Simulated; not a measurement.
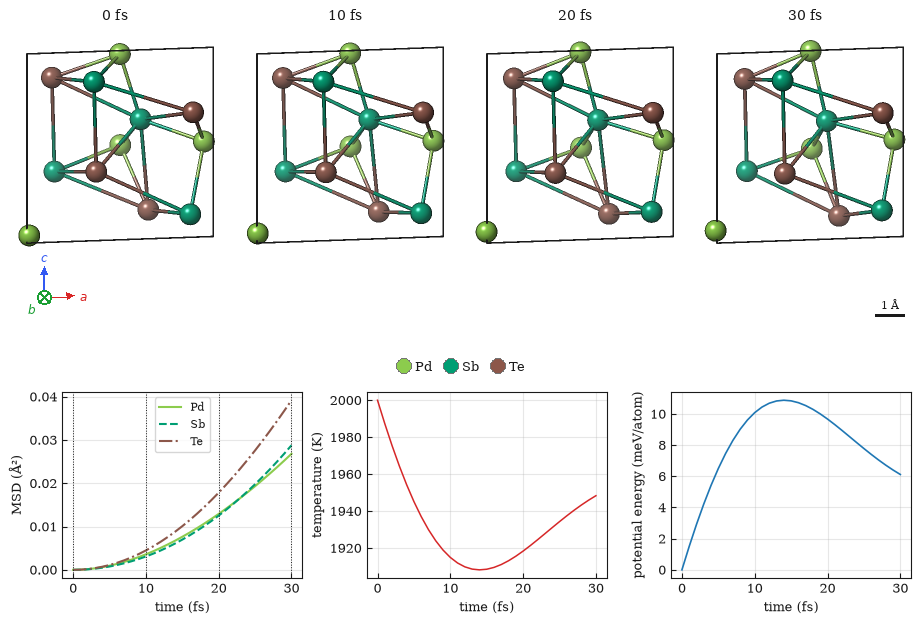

First-principles dynamics of a 12-atom cell of SbTePd, 30 fs long. Frames and the history of the run. Style: ball-and-stick. Shown: the simulation cell, along the b axis. Bonds to atoms that aren't drawn are left out.

Method: DFT, PAW plane waves, PBE. Set-up: plane-wave cutoff 420 eV; k-point mesh 2 × 2 × 2; Gaussian smearing 0.1 eV; constant energy (NVE); velocities drawn for 2000 K; time step 1 fs.

Input
```yaml
crystal:
  lattice:
    - [6.525828, 0.001642, 0.11749]
    - [0.001642, 6.5025, 0.050188]
    - [0.11749, 0.050188, 6.626757]
  atoms:
    - { symbol: Pd, position: [0.012129, 0.04299, 0.03988] }
    - { symbol: Pd, position: [0.500819, 0.987977, 0.500508] }
    - { symbol: Pd, position: [0.499077, 0.523463, 0.981941] }
    - { symbol: Pd, position: [0.950055, 0.477071, 0.50365] }
    - { symbol: Sb, position: [0.61011, 0.596408, 0.633269] }
    - { symbol: Sb, position: [0.876797, 0.375186, 0.121269] }
    - { symbol: Sb, position: [0.147787, 0.866065, 0.373181] }
    - { symbol: Sb, position: [0.3597, 0.113169, 0.839685] }
    - { symbol: Te, position: [0.372277, 0.349527, 0.364076] }
    - { symbol: Te, position: [0.133822, 0.618178, 0.870036] }
    - { symbol: Te, position: [0.8923, 0.111976, 0.659777] }
    - { symbol: Te, position: [0.651709, 0.843618, 0.153663] }
kpoints:
  mp_grid: { grid: [2, 2, 2] }
magnetization:
  spin_polarized: false
scf:
  occupations: { method: gaussian, width: 0.1 }
hamiltonian:
  pseudopotentials: { kind: paw }
  xc: pbe
basis:
  ecutwfc: 420
md:
  timestep: 1.0
  n_steps: 30
  ensemble: nve
  temperature: 2000.0
  initial_velocities: maxwell_boltzmann
  seed: 807690
```

Command:
```bash
dft run input.yaml --threads 2 --pin off --max-ram 2560MiB --backend cpu --events-out ev --progress --plain --runs-dir out
```

Q: Describe the run.

A: In the second half of the run the atoms are, in the root-mean-square, this far from where they began (common drift taken out): Te 0.15 Å, Sb 0.13 Å, Pd 0.13 Å. The run lasts only 30 fs, too short to tell vibration from diffusion. The mean temperature in the second half is 1927 K (standard deviation 13 K). The potential energy in the second half lies on average 8.7 meV per atom above the first frame.

Limits of the set-up: the k-point mesh may be coarse for a cell with partly filled bands.

The run behind this (12 atoms in its input) took 97 s on 2 threads of Intel Xeon 6975P-C (Granite Rapids), with a peak memory of 0.94 GiB. The host was shared, and the program was a development build.
